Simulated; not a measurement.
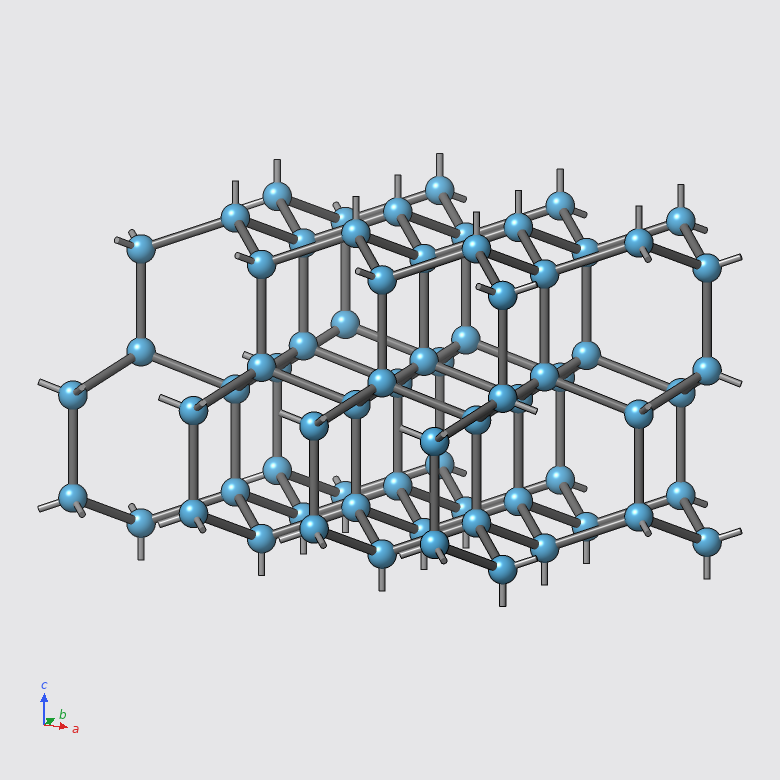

A cut-out of a periodic net derived from a crystal structure. Nodes are coloured by topological kind. Edges to nodes outside the piece are drawn as stubs.

Describe the net.

Answer. A uninodal 4-connected, three-periodic net. It is the lon net, known from lonsdaleite, wurtzite and tridymite.

Give point symbol and coordination sequence.

Answer. 6^6, sequence 4, 12, 25, 44, 67, 96.

The net was derived as follows. The compound is CdTe (space group P6_3mc, No. 186), taken as the input geometry of an electronic-structure calculation (not necessarily at equilibrium); the starting structure was generated, so it need not be a known form of this composition. Bonds are taken as Cd–Te below 3.2 Å. Simplification: prune 0- and 1-connected atoms, fold 2-connected ones into links. Cd and Te are 4-connected nodes.

Run time: the run behind this (4 atoms in its input) needed 3.3 min on 2 threads (processor not recorded). The program was a development build.
